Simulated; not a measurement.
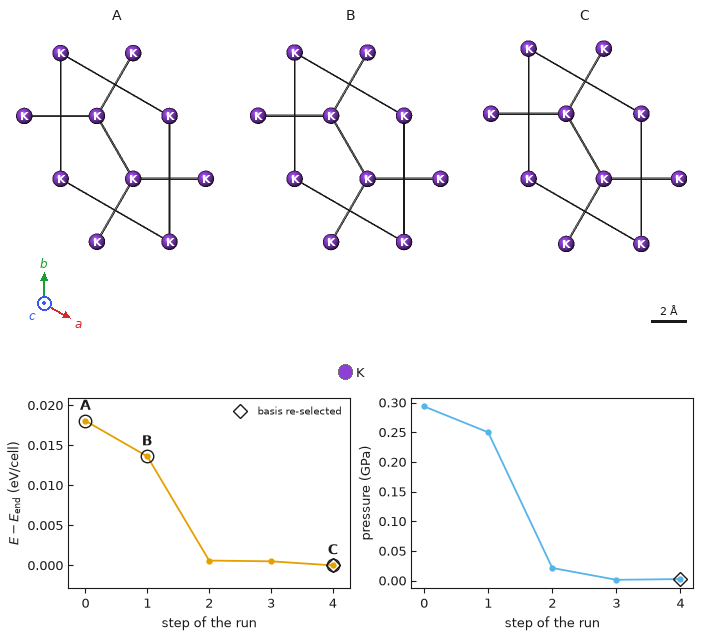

Frames of a relaxation of solid K (a generated structure, set up in P6/mmm), marked on the history of the run. The picture is a ball-and-stick view of the cell of the calculation, seen along the c axis.

Phase: omega (AlB2-type).

Theory: DFT, r2SCAN, plane waves (500 eV) with PAW, scalar-relativistic. (plane-wave cutoff 500 eV; k-point mesh 5 × 5 × 7; occupations fermi dirac; smearing width 0.1 eV; no spin polarisation; cell and atoms relaxed; force threshold 0.01 eV/Å; at most 60 steps)

Question: Describe the path.

Answer: After 3 accepted moves (4 points after the start) the energy has fallen by 18.1 meV per cell of the calculation. All forces vanish by symmetry, so only the cell relaxes. Pressure: 0.29 GPa at the start and 0.00 GPa at the end. The SCF was repeated once at an unchanged geometry on a basis and grid sized afresh for the cell, which shifted the energy by 0.5 meV per cell of the calculation at most. No atom moves by more than 0.005 Å relative to the cell. The volume changes by +7.7 %, with a = b 7.387 → 7.651 Å (+3.6 %), c 4.528 → 4.547 Å (+0.4 %). Near-neighbour distances that change, for instance: K–K 4.265 → 4.417 Å, K–K 4.528 → 4.547 Å. The space group stays P6/mmm (No. 191). Cost: 96 s on 1 thread of Intel(R) Xeon(R) Platinum 8259CL CPU @ 2.50GHz (Skylake/Cascade Lake), on a shared host, peak memory 1.2 GiB. Energy changes below include the shifts from bases selected anew. From step 0 to 1: volume +1.0 %, energy −4.4 meV per cell of the calculation. From step 1 to 4: volume +6.7 %, energy −13.6 meV per cell of the calculation.
